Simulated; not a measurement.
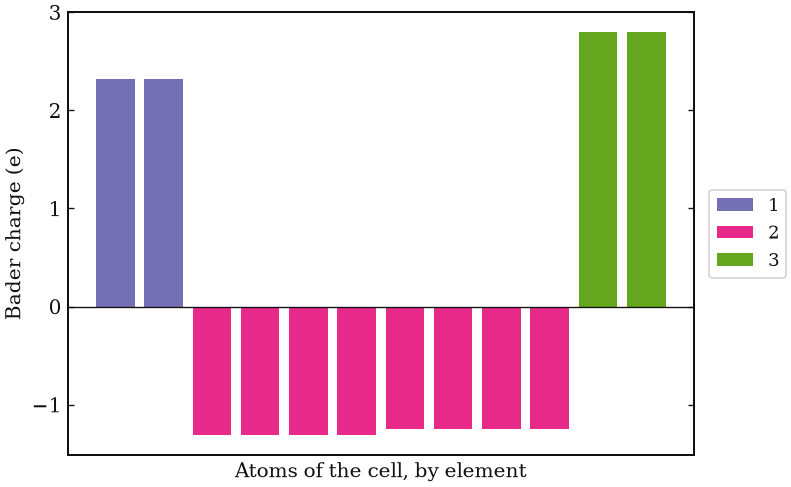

Bader charges of the atoms (positive: electrons lost).

System: YNbO4, space group C2/c (No. 15), 12 atoms in the cell.

Method: DFT with r2SCAN, PAW plane waves, no spin polarisation, 5×5×5 k mesh, 500 eV cutoff.

Which number is which element?

Answer. 1 is Y; 2 is O; 3 is Nb. The Bader charges are Nb +2.80 e, Y +2.32 e and O from −1.31 to −1.25 e.

The structure was built from a prototype or by substitution, so it need not be a known phase. The atoms aren't at rest in this cell (largest force 0.5 eV/Å), so the relaxed material can differ. The cell is at −7 GPa in this functional.

Timing: the run behind this (12 atoms in its input) took 5.1 min of wall time on one thread (processor not recorded). The program was a development build.
